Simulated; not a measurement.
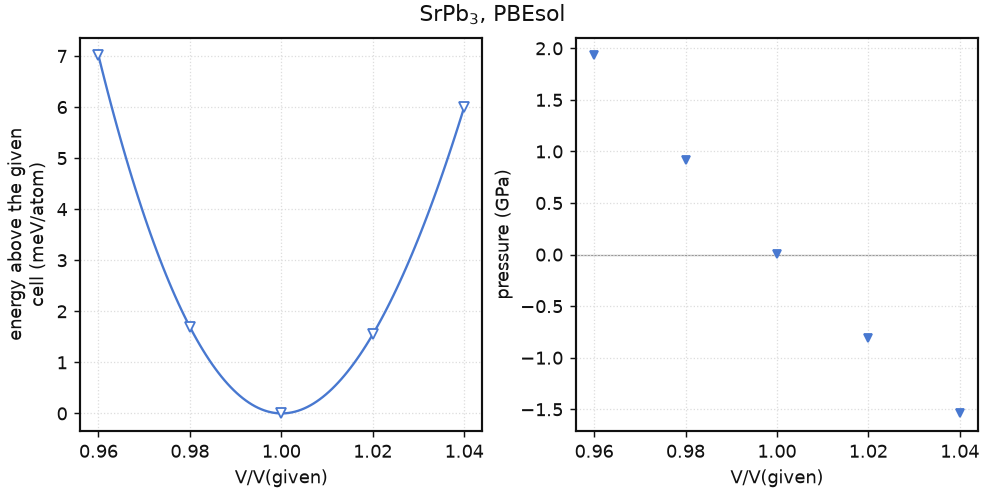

The plot gives the computed energy above the given cell and pressure against V/V(given) for SrPb₃, space group Pm-3m (No. 221) (cell built by us, not taken from a database).

Cell as given: a = 4.939 Å, b = 4.939 Å, c = 4.939 Å, α = 90.00°, β = 90.00°, γ = 90.00°; 4 atoms.

Calculation: plane-wave density functional theory, PAW datasets, Gaussian smearing 0.05 eV: equation of state, the given cell scaled in volume with shape and atoms relaxed at each volume (as far as symmetry leaves them free); third-order Birch-Murnaghan fit. Level: PBEsol, no spin polarisation.

| setting | value |
| --- | --- |
| PAW set | soft_2 |
| wave cutoff | 420 eV |
| k mesh | 6×6×6 |

V(given) is 30.13 Å³/atom.

Tabulate the plotted points.

| V/V(given) | energy above the given cell (meV/atom) | pressure (GPa) |
| --- | --- | --- |
| 0.96 | 7.01 | 1.931 |
| 0.98 | 1.69 | 0.913 |
| 1.00 | 0.00 | 0.003 |
| 1.02 | 1.55 | −0.811 |
| 1.04 | 6.00 | −1.540 |

Cost: 5 of the runs behind this (PBEsol single point; inputs of 4 atoms) needed 2.7 to 14 s of wall time each (median 2.8 s), on 4 threads (processor not recorded). Launch command: `dft run input.yaml --threads 4 --pin off --max-ram 4096MiB --backend cpu --events-out ev --progress --plain --runs-dir out`. The program was a development build.
